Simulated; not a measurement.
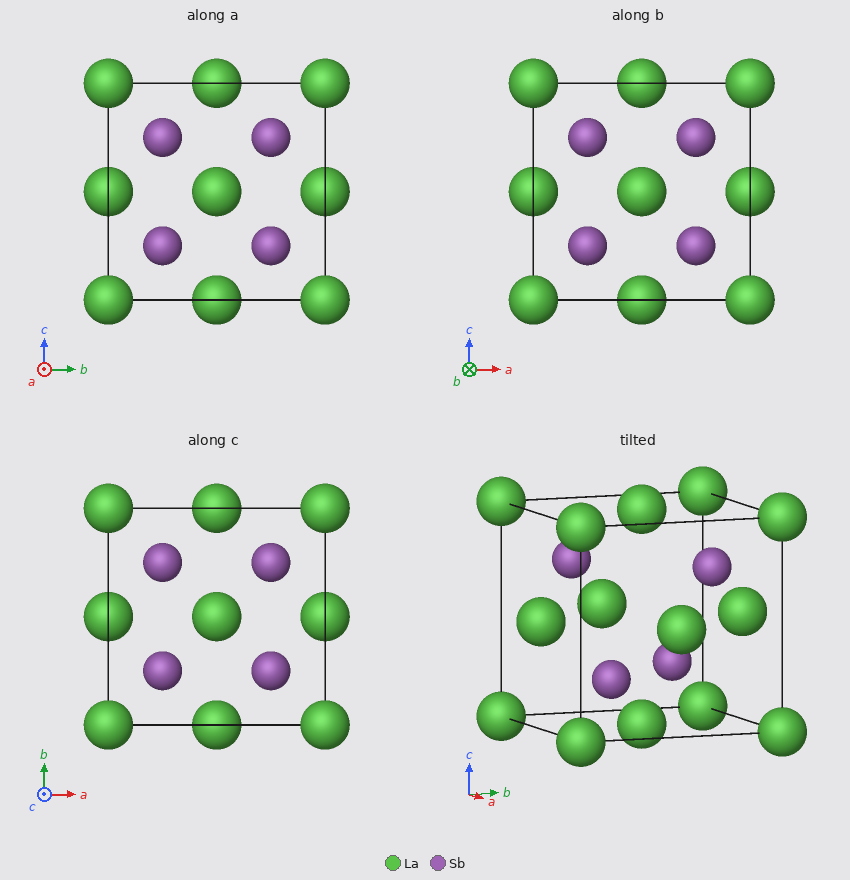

Crystal structure, spheres-only style, seen along the a axis, along the b axis, along the c axis and slightly off an axis. The edges of the conventional unit cell are marked.

Lattice parameters: a = 7.243 Å, b = 7.243 Å, c = 7.243 Å, α = 90.00°, β = 90.00°, γ = 90.00°. Put a along x and b in the xy plane.

Question: Express the structure as a POSCAR file.

Answer:
```
La Sb
1.0
     7.243    0.000    0.000
     0.000    7.243    0.000
     0.000    0.000    7.243
La Sb
4 4
Direct
  0.0000 0.0000 0.0000
  0.0000 0.5000 0.5000
  0.5000 0.0000 0.5000
  0.5000 0.5000 0.0000
  0.2500 0.2500 0.7500
  0.2500 0.7500 0.2500
  0.7500 0.2500 0.2500
  0.7500 0.7500 0.7500
```

Origin of the cell: a structure type filled with these elements by a generator (whether the compound takes this form wasn't checked). It is drawn as it came out of a relaxation with the program, DFT, r2SCAN+rVV10, plane waves, PAW.

Time and hardware: the r2SCAN+rVV10 relaxation behind this (2 atoms in its input) took 62 s (wall time) on 2 threads of AMD EPYC (Zen 3), with a peak memory of 0.78 GiB. The host was shared, so the time is rough. The program was a development build.
